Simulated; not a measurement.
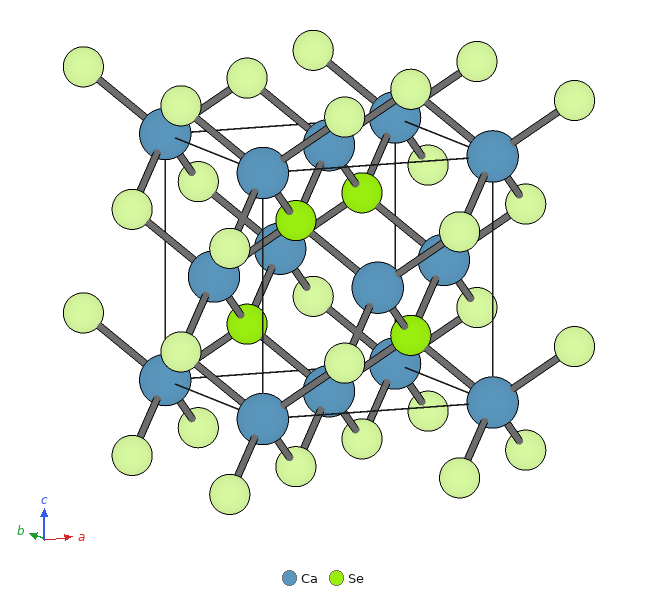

Structure drawing (ball-and-stick), viewed slightly off an axis. The parallelepiped is the conventional unit cell. Outside the box, the atoms bonded to those within are drawn, in fainter colours.

CaSe, zinc blende (sphalerite type), space group F-43m (No. 216), a = 6.461 Å, b = 6.461 Å, c = 6.461 Å, α = 90.00°, β = 90.00°, γ = 90.00°. The cell started as a structure type filled with these elements by a generator (whether the compound takes this form wasn't checked). The cell was then strained or its atoms displaced on purpose. The program was used for an electronic-structure calculation on it.

This one geometry was computed with an electronic-structure code (DFT, plane waves, PAW) at three levels of theory: r2SCAN, PBE and HSE06. It was relaxed with r2SCAN and then strained.

Question: How does the band gap change with the level of theory?

Answer: PBE: a gap of 3.34 eV, indirect; r2SCAN: a gap of 3.85 eV, indirect; HSE06: a gap of 4.25 eV, indirect.

Question: Collect the results in a table.

Answer:
| level | cutoff (eV) | k-mesh of the run's cell | gap (eV) | pressure (GPa) |
| --- | --- | --- | --- | --- |
| r2SCAN | 500 | 6×6×6 | 3.85 | 1.7 |
| PBE | 420 | 6×6×6 | 3.34 | 2.2 |
| HSE06 | 420 | 4×4×4 | 4.25 | 2.0 |

Gaps are taken on the k-mesh, the band path or extra points of each run.

Wall times with 2 atoms in the input: PBE single point, 0.96 s; r2SCAN single point, 2.1 s; HSE06 single point, 14 s. They ran on 4 threads of Arm Neoverse V1. Launch command: `dft run input.yaml --threads 4 --pin off --max-ram 4608MiB --backend cpu --events-out ev --progress --plain --runs-dir out`. Each time covers all that its run computed. The hosts were shared with other jobs. The program was a development build.
